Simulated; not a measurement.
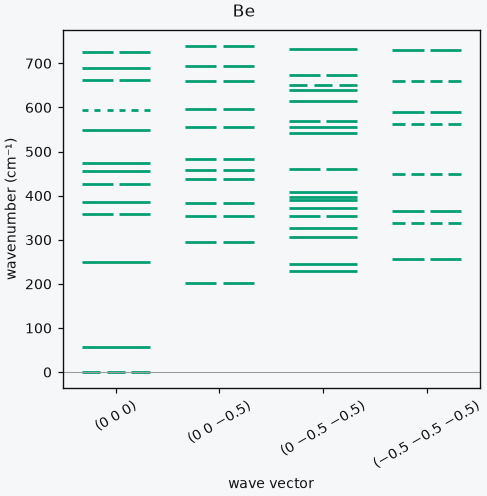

Figure. Phonon frequencies at several wave vectors (in fractions of the reciprocal vectors of the given cell) for Be, space group R-3c (No. 167). Imaginary frequencies are drawn as negative.

No frequency is imaginary, so the structure is stable to these displacements at the wave vectors computed. The highest mode among the wave vectors computed lies at 739.6 cm⁻¹, at (0 0 −0.5).

Method: harmonic phonon frequencies at the irreducible points of a q mesh with atoms at rest in the given cell, q in fractions of the reciprocal cell vectors, no long-range term at q = 0, imaginary frequencies are negative, the first points where there are many; plane waves with PAW datasets. Level: PBE, no spin polarisation.

```
       setting            value
   wave cutoff           420 eV
        k mesh         12×12×12
   occupations      Fermi–Dirac
smearing width          0.15 eV
      pressure            0 GPa
 phonon method  linear response
        q mesh            2×2×2
```

Starting cell:
```yaml
crystal:
  lattice:
    - [3.00112, 1.73270, 2.10226]
    - [-3.00112, 1.73270, 2.10226]
    - [0.00000, -3.46540, 2.10226]
  atoms:
    - { symbol: Be, position: [0.80603, 0.19397, 0.50000] }
    - { symbol: Be, position: [0.69399, 0.30601, 0.00000] }
    - { symbol: Be, position: [0.25003, 0.25003, 0.25003] }
    - { symbol: Be, position: [0.19397, 0.50000, 0.80603] }
    - { symbol: Be, position: [0.50000, 0.80603, 0.19397] }
    - { symbol: Be, position: [0.74997, 0.74997, 0.74997] }
    - { symbol: Be, position: [0.00000, 0.69399, 0.30601] }
    - { symbol: Be, position: [0.30601, 0.00000, 0.69399] }
```

Limits of the calculation: levels loosely converged; metal sensitive to the k mesh.

The PBE phonon run behind this took 8.8 min of wall time on 4 threads of Arm Neoverse V2, with a peak memory of 2.2 GiB. Command: `dft run input.yaml --threads 4 --pin off --max-ram 8192MiB --backend cpu --events-out ev --progress --plain --runs-dir out`. The host was shared, and the program was a development build.
